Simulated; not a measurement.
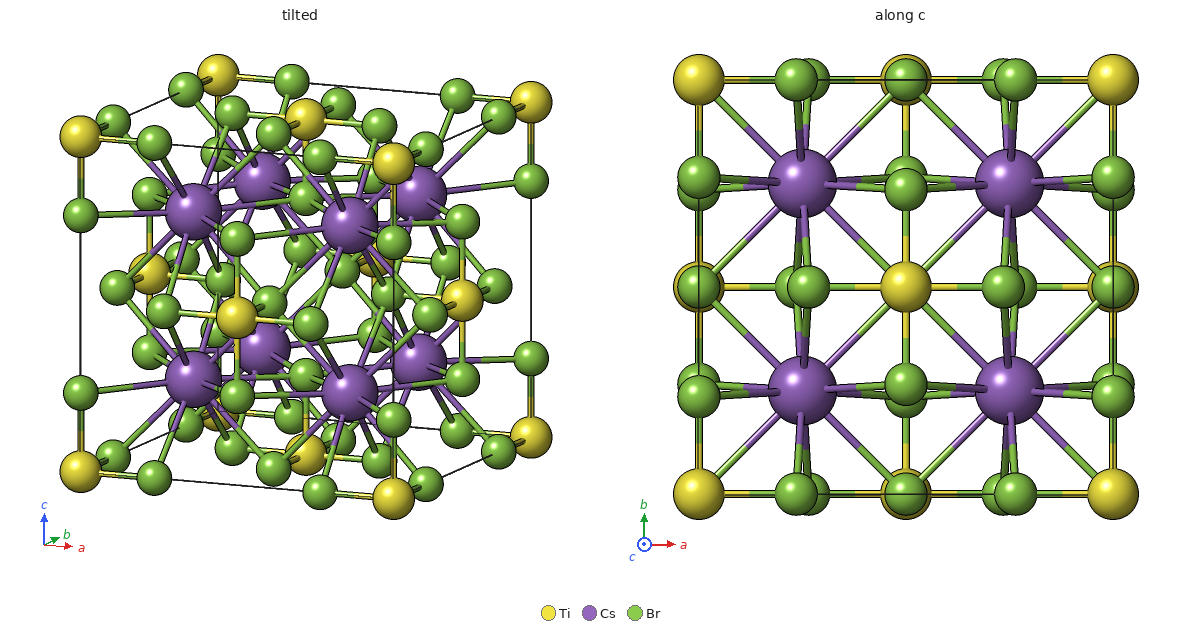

The crystal in a ball-and-stick representation, seen slightly off an axis and along the c axis. The wireframe shows the conventional unit cell. Cell: a = 10.17 Å, b = 10.17 Å, c = 10.17 Å, α = 90.00°, β = 90.00°, γ = 90.00°.

Where the cell comes from: a generated cell, made by putting these elements into a known structure type (the compound may or may not exist in this form). No relaxation was applied. A calculation with the program used it as input.

In words:

Answer. The formula is Cs2TiBr6. It is face-centred cubic, space group Fm-3m (No. 225). Counting shared atoms by their share gives 8 Cs, 4 Ti, 24 Br, or 36 atoms. The neighbours of Ti are six Br in an octahedral arrangement at about 2.4 Å. Each Cs atom is coordinated by twelve Br in a cuboctahedral arrangement at about 3.6 Å. Br is linked to four Cs and one Ti in a distorted square pyramidal arrangement (about 3.6 Å to Cs, 2.4 Å to Ti). With all bonds counted the structure is a three-dimensional framework. Leaving out the bonds to Cs, what remains is separate TiBr6 groups.

Theory: DFT, PAW plane waves, PBE. Numerical settings: plane waves up to 420 eV, k-points about 0.21 Å⁻¹ apart, Gaussian smearing of 0.055 eV, no spin polarisation.

How large a gap does the method give, if there is one?

Answer. A semiconductor at this level, with a gap of 1.69 eV on the k-mesh.

What net charge does each kind of atom have (Bader)?

Answer. Cs +0.81 e; Ti +1.81 e; Br -0.57 e.

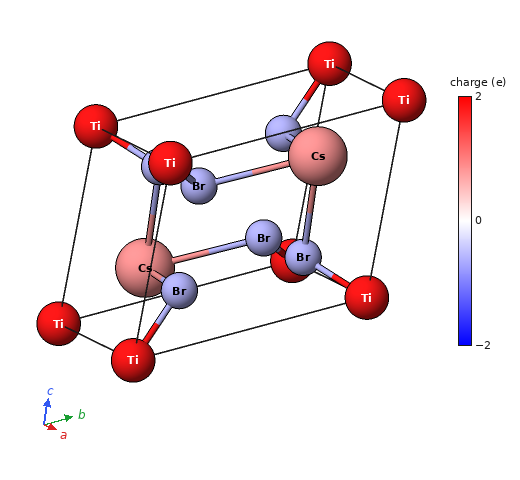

The atoms coloured by those charges. The run's cell of 9 atoms is drawn, so axes and origin can differ from the first picture.

Can this geometry be taken as optimised?

Answer. No. The largest force is 1.64 eV/Å, on Br. The pressure is 8.4 GPa, so the cell would expand.

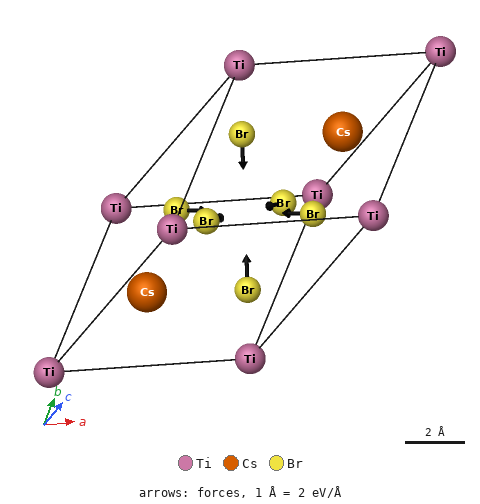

The forces as arrows. The run's cell of 9 atoms is drawn, so axes and origin can differ from the first picture.

Time and hardware: the run behind this (9 atoms in its input) took 2.2 min of wall time on one thread (processor not recorded). The program was a development build.
